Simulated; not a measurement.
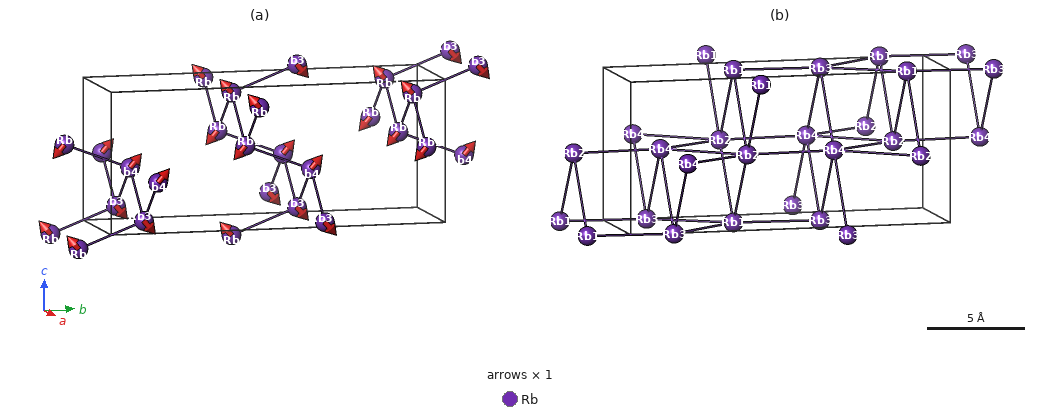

The structure of crystalline Rb (built on the black phosphorus_64 type) (coarse preliminary run) before (left) and after (right) a relaxation, at one scale. The red arrows give the displacements (the part carried along by the change of the cell is left out), at their true length.

Style: ball-and-stick. Shown: the conventional cell (2 times the calculation's cell), slightly off an axis. Lengths and directions refer to the drawn axes.

Case: black phosphorus type (Cmce, No. 64).

Method: DFT PBE, scalar-relativistic, plane waves, PAW. Settings: plane-wave cutoff 420 eV; k-point mesh 4 × 4 × 4; occupations gaussian; smearing width 0.1 eV; no spin polarisation; cell and atoms relaxed; force threshold 0.04 eV/Å; at most 70 steps.

### Describe what moved and what it gained.

The largest moves relative to the cell, 0.99 Å, are those of Rb1, Rb2, Rb3 and Rb4. Rb2 goes roughly along [0 −1 −2]. The volume changes by +0.9 %, with a 5.645 → 5.564 Å (−1.4 %), b 17.908 → 17.133 Å (−4.3 %), c 7.470 → 7.993 Å (+7.0 %). Some distances before and after: Rb1–Rb3 6.278 → 4.803 Å, Rb1–Rb2 3.699 → 4.913 Å, Rb1–Rb2 (another image) 5.811 → 4.827 Å, Rb1–Rb3 (another image) 3.759 → 4.652 Å. New near contacts form: Rb1–Rb2 (5.81 → 4.83 Å), Rb1–Rb3 (6.28 → 4.80 Å), Rb2–Rb4 (6.28 → 4.80 Å), Rb3–Rb4 (5.81 → 4.83 Å). Among the angles between lasting bonds that change: Rb2–Rb1–Rb2 99.5° → 69.0°, Rb2–Rb1–Rb3 103.4° → 89.5°. The space group stays Cmce (No. 64). The energy falls by 321 meV per atom in 7 accepted moves (8 points after the start). The largest force component goes from 0.53 to 0.02 eV/Å. Pressure: 0.81 GPa at the start and −0.01 GPa at the end. At 1 point the geometry stayed and the basis and grid were re-selected for the new cell (energy shift of less than 0.05 meV per atom at most each time). The run took about 60 core-seconds on a shared host.
